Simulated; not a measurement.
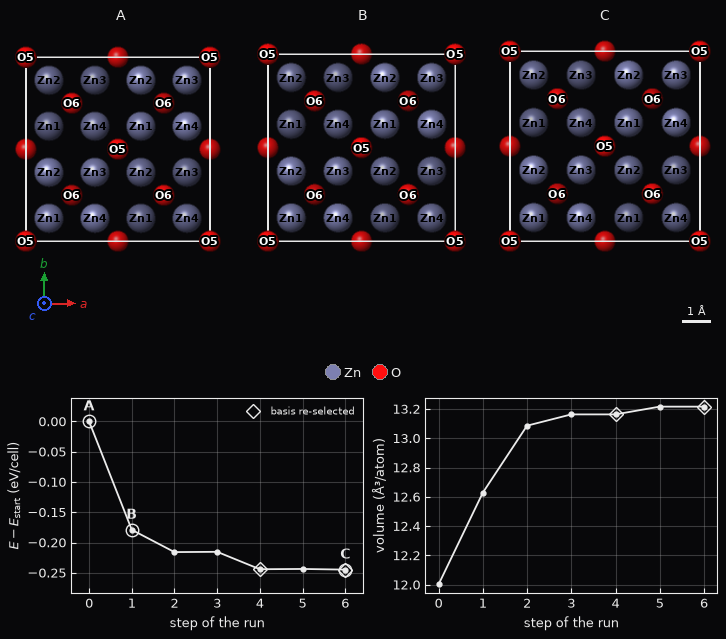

Frames of a relaxation of crystalline Zn2O (built on the cubic Laves (C15)_227 type) (coarse preliminary run), marked on the history of the run. Style: ball-and-stick. Shown: the conventional cell (4 times the calculation's cell), along the c axis. Lengths and directions refer to the drawn axes.

Case: cubic Laves (C15) type (Fd-3m, No. 227).

Computed with DFT PBE, scalar-relativistic, plane waves, PAW.

Input file:
```yaml
crystal:
  lattice:
    - [0.0, 3.3020875333, 3.3020875333]
    - [3.3020875333, 0.0, 3.3020875333]
    - [3.3020875333, 3.3020875333, 0.0]
  atoms:
    - { symbol: Zn, position: [0.625, 0.625, 0.625] }
    - { symbol: Zn, position: [0.125, 0.625, 0.625] }
    - { symbol: Zn, position: [0.625, 0.625, 0.125] }
    - { symbol: Zn, position: [0.625, 0.125, 0.625] }
    - { symbol: O, position: [0.0, 0.0, 0.0] }
    - { symbol: O, position: [0.25, 0.25, 0.25] }
basis:
  ecutwfc: 420
kpoints:
  mp_grid: { grid: [4, 4, 4] }
hamiltonian:
  xc: pbe
scf:
  occupations: { method: gaussian, width: 0.1 }
  lower_state_search: "off"
output:
  forces: true
  stress: true
  eigenvalues: true
relax:
  adjacent_minimum: "off"
  f_tol: 0.04
  max_steps: 70
  cell: { stress_tol: 0.4 }
```

Command:
```bash
dft run input.yaml --threads 1 --pin off --max-ram 2560MiB --backend cpu --events-out ev --progress --plain --runs-dir out
```

> Describe the path.

The energy falls by 0.245 eV per cell of the calculation in 4 accepted moves (6 points after the start). All forces vanish by symmetry, so only the cell relaxes. Pressure: 11.81 GPa at the start and 0.03 GPa at the end. At 2 points the geometry stayed and the basis and grid were re-selected for the new cell (energy shift of 28.7 meV per cell of the calculation at most each time). No atom moves by more than 0.005 Å relative to the cell. The drawn cell changes as follows: a = b = c 6.604 → 6.820 Å (+3.3 %); the volume changes by +10.1 %. Some distances before and after: Zn1–Zn2 2.335 → 2.411 Å. The space group stays Fd-3m (No. 227). The run took 11 s on 1 thread of Intel(R) Xeon(R) Platinum 8375C CPU @ 2.90GHz (Ice Lake), with other jobs on the host, peak memory 0.41 GiB. Energy changes below include the shifts from bases selected anew. From step 0 to 1: volume +5.2 %, energy −0.179 eV per cell of the calculation. From step 1 to 6: volume +4.7 %, energy −65.8 meV per cell of the calculation.

| step | E − E(0), meV/atom | pressure, GPa | volume, Å³/atom | note |
| --- | --- | --- | --- | --- |
| 0 | 0.00 | 11.81 | 12.002 |  |
| 1 | -29.83 | 4.74 | 12.628 |  |
| 2 | -35.97 | 0.62 | 13.086 |  |
| 3 | -35.89 | -0.01 | 13.163 |  |
| 4 | -40.68 | 0.42 | 13.163 | same geometry, new basis |
| 5 | -40.61 | 0.03 | 13.216 |  |
| 6 | -40.79 | 0.03 | 13.216 | same geometry, new basis |
